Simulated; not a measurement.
**CSO: density, localisation and related maps**

```xyz
9
Lattice="0.0000 5.0867 0.0000 2.2217 -2.5434 3.8024 4.6278 0.0000 -2.7024" Properties=species:S:1:pos:R:3 pbc="T T T"
C     0.9181    2.5434    1.1638
C     3.2628    0.0000   -1.9053
C     3.2013    0.0000    1.5304
O     1.9263    2.5434    0.5752
O     4.2709    0.0000   -2.4939
O     4.2095    0.0000    0.9418
S     4.1473    2.5433    2.6778
S     1.8641    0.0000    2.3112
S     4.2087    2.5434   -0.7579
```

Space group R3m; computed pressure about 11 GPa in this cell.

The calculation used DFT PBEsol, scalar-relativistic, plane waves, PAW.

Core electrons are frozen (PAW), and the valence fields are smoothed inside the atomic spheres.

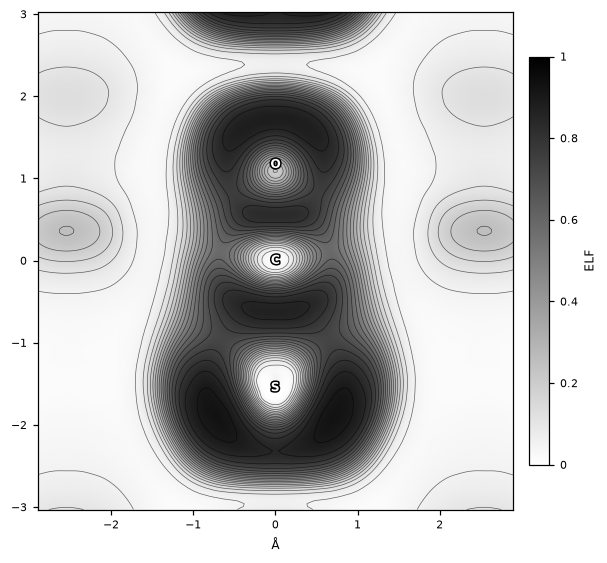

Figure 1. ELF on the (100) plane of the conventional cell.

### Read the bonding off the picture.

- Atoms in the plane: C, O and S.
- C–O (1.17 Å): the ELF peaks at about 0.85 between the atoms (inside overlapping PAW spheres, so only a guide); a multiple bond.
- C–S (1.55 Å): the ELF peaks at about 0.85 between the atoms: localised, covalent bonding.
- The ELF also peaks beside S, away from the bonds: lone-pair regions.

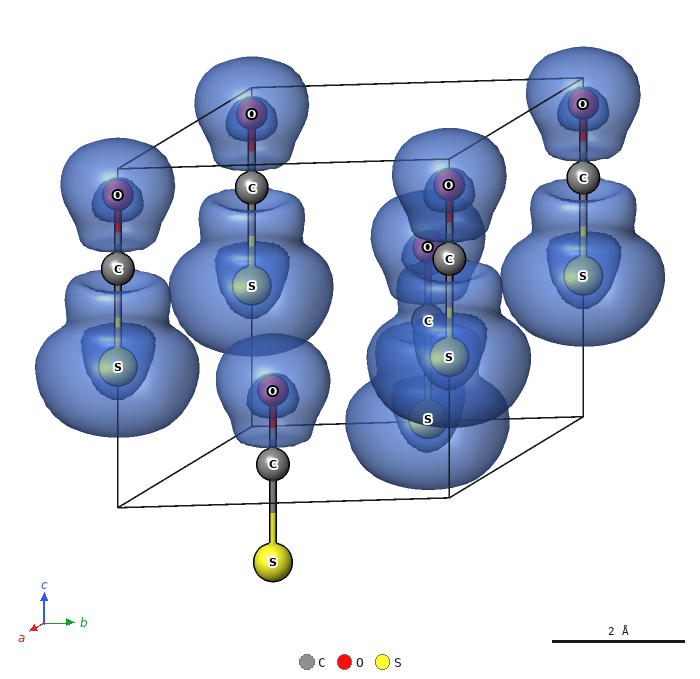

Figure 2. Isosurface of the ELF at 0.7 (blue), seen slightly off an axis. Only the valence region is drawn (cores and ρ < 0.01 e/Å³ removed). Sticks mark near contacts.

### Identify the bonds, lone pairs and shells in this picture.

The surface consists of three regions on O in which the atom's valence shell and bonds are merged and three regions on S in which the atom's valence shell and bonds are merged, counted in one cell of 9 atoms. Any copies at cell faces, edges or corners count once.

### Metal or insulator at this level of theory?

It is gapped, with a Kohn–Sham gap of 3.4 eV on the k-point mesh, an upper bound to the gap of this method.

Time and hardware: the PBEsol cell relaxation behind this (3 atoms in its input) took 76 s of wall time on 2 threads of Arm Neoverse N1, with a peak memory of 0.39 GiB. The command was `dft run input.yaml --threads 2 --pin off --max-ram 5120MiB --backend cpu --events-out ev --progress --plain --runs-dir out`. The host was shared, so the time is rough. The program was a development build.
